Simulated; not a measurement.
```
CELL_PARAMETERS angstrom
8.10000 0.00000 0.00000
0.00000 8.10000 0.00000
0.00000 0.00000 8.10000
ATOMIC_POSITIONS crystal
Al 0.50146 0.00704 0.00732
Al 0.75063 0.24929 0.00087
Al 0.75053 0.00064 0.24947
Al 0.99915 0.00072 0.00083
Al 0.24860 0.24269 0.00741
Al 0.50054 0.49932 0.00248
Al 0.75701 0.75139 0.00732
Al 0.24849 0.00714 0.24291
Al 0.50140 0.24287 0.24305
Al 0.75692 0.49854 0.24307
Al 0.50055 0.00223 0.49945
Al 0.75695 0.24286 0.49861
Al 0.75706 0.00712 0.75151
Al 0.99265 0.49856 0.00732
Al 0.24917 0.75062 0.00247
Al 0.99910 0.24928 0.24935
Al 0.24917 0.49923 0.24806
Al 0.50057 0.75061 0.24804
Al 0.99264 0.00705 0.49855
Al 0.24919 0.24776 0.49944
Al 0.52133 0.47858 0.47871
Al 0.75191 0.75063 0.49941
Al 0.24915 0.00218 0.75083
Al 0.50054 0.24775 0.75079
Al 0.75190 0.49923 0.75082
Al 0.99267 0.75140 0.24299
Al 0.99748 0.49931 0.49945
Al 0.22832 0.77167 0.47833
Al 0.99259 0.24272 0.75141
Al 0.22814 0.47804 0.77191
Al 0.52165 0.77160 0.77166
Al 0.99748 0.75061 0.75081
F 0.37399 0.62519 0.62586
```

Computed without spin polarisation.

Level of theory: DFT PBE, scalar-relativistic, plane waves, PAW.

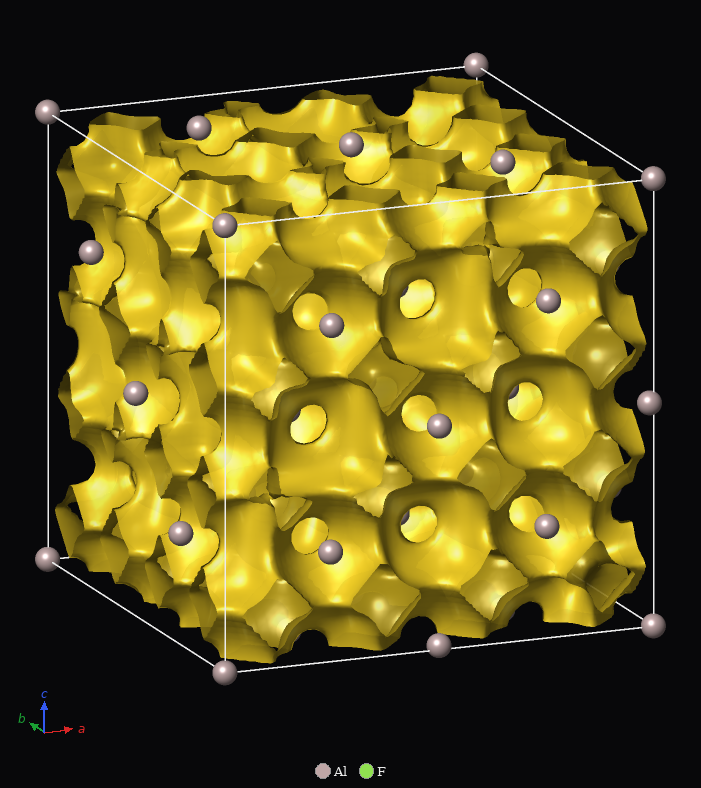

Al$_{32}$F (cell with a defect). Isosurface of the electron localisation function at 0.55 (yellow), seen slightly off an axis. Core shells and regions of very low density are left out. Sticks mark near contacts.

### Describe the localisation domains.

At this value the surface marks out one region wrapped around F (its valence shell) and one network that runs through the whole crystal, counted in one cell of 33 atoms. Regions shared between cells count once. Along the contacts the grid gives the following. Al–F (2.05 Å): the ELF peaks at about 0.80 in the valence shell of F, 0.6 Å from its nucleus, and is about 0.45 at the midpoint.

### Does the calculation make it a metal, or give it a gap?

It has no gap at the Fermi level at this level of theory.

Run time: the PBE relaxation behind this (33 atoms in its input) needed 61 s of wall time on 2 threads of Intel Xeon Platinum 8375C (Ice Lake), with a peak memory of 1.1 GiB. The command was `dft run input.yaml --threads 2 --pin off --max-ram 5120MiB --backend cpu --events-out ev --progress --plain --runs-dir out`. The host was shared, and the program was a development build.
